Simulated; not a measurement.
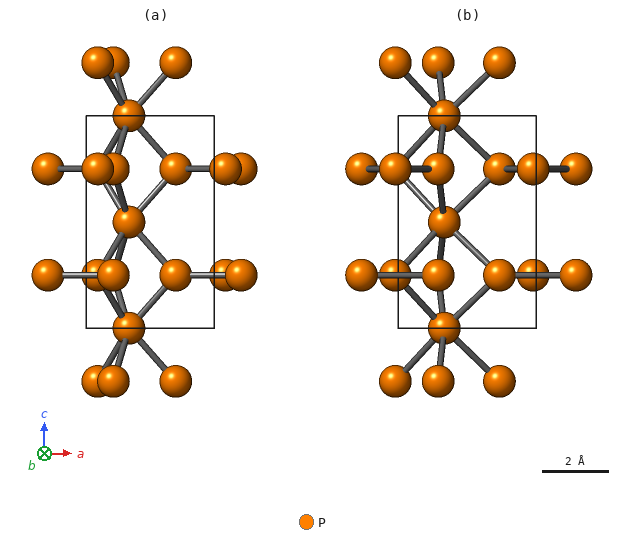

The structure of crystalline P (a generated structure, set up in P-6c2) (coarse preliminary run) before (left) and after (right) a relaxation, at one scale.

Style: ball-and-stick. Shown: the cell of the calculation, along the b axis.

These are results of DFT PBE, scalar-relativistic, plane waves, PAW, not measurements.

The input:
```yaml
crystal:
  lattice:
    - [4.48958879, 0.0, 0.0]
    - [-2.24479439, 3.88809794, 0.0]
    - [0.0, 0.0, 6.4620313]
  atoms:
    - { symbol: P, position: [0.08915166, 0.78869931, 0.75] }
    - { symbol: P, position: [0.21130069, 0.30045235, 0.75] }
    - { symbol: P, position: [0.69954765, 0.91084834, 0.75] }
    - { symbol: P, position: [0.69954765, 0.78869931, 0.25] }
    - { symbol: P, position: [0.21130069, 0.91084834, 0.25] }
    - { symbol: P, position: [0.08915166, 0.30045235, 0.25] }
    - { symbol: P, position: [0.33333333, 0.66666667, 0.5] }
    - { symbol: P, position: [0.33333333, 0.66666667, 0.0] }
basis:
  ecutwfc: 420
kpoints:
  mp_grid: { grid: [6, 6, 4] }
hamiltonian:
  xc: pbe
scf:
  occupations: { method: gaussian, width: 0.1 }
  lower_state_search: "off"
output:
  forces: true
  stress: true
  eigenvalues: true
relax:
  adjacent_minimum: "off"
  f_tol: 0.04
  max_steps: 70
  cell: { stress_tol: 0.4 }
```

Command:
```bash
dft run input.yaml --threads 1 --pin off --max-ram 2560MiB --backend cpu --events-out ev --progress --plain --runs-dir out
```

**Describe what moved and what it gained.**

The largest moves relative to the cell, 0.48 Å, are those of P1, P2, P3, P4, P5 and P6. P6 goes along [−3 −1 0]. The drawn cell changes as follows: a = b 4.490 → 4.842 Å (+7.9 %), c 6.462 → 6.460 Å (0.0 %); the volume changes by +16.3 %. Some distances before and after: P1–P2 2.512 → 3.183 Å, P1–P2 (another image) 3.420 → 2.930 Å, P1–P7 2.171 → 2.447 Å, P1–P2 (another image) 2.078 → 2.336 Å. Bond angles that change, for instance: P1–P7–P6 128.1° → 104.9°, P2–P1–P7 113.1° → 91.4°, P1–P7–P4 154.7° → 171.3°. The space group stays P-6c2 (No. 188). After 12 accepted moves (14 points after the start) the energy has fallen by 733 meV per atom. The largest force component goes from 1.2 to 0.0044 eV/Å. Pressure: 43.37 GPa at the start and 0.23 GPa at the end. The line search rejected the trial step at point 11 of the run, counted from 0. The SCF was repeated once at an unchanged geometry on a basis and grid sized afresh for the cell, which shifted the energy by 1.9 meV per atom at most.

The PBE cell relaxation behind this (8 atoms in its input) took 4.9 min of wall time on one thread of Intel Xeon at 2.5 GHz (Skylake/Cascade Lake), with a peak memory of 0.37 GiB. The host was shared with other jobs. The program was a development build.
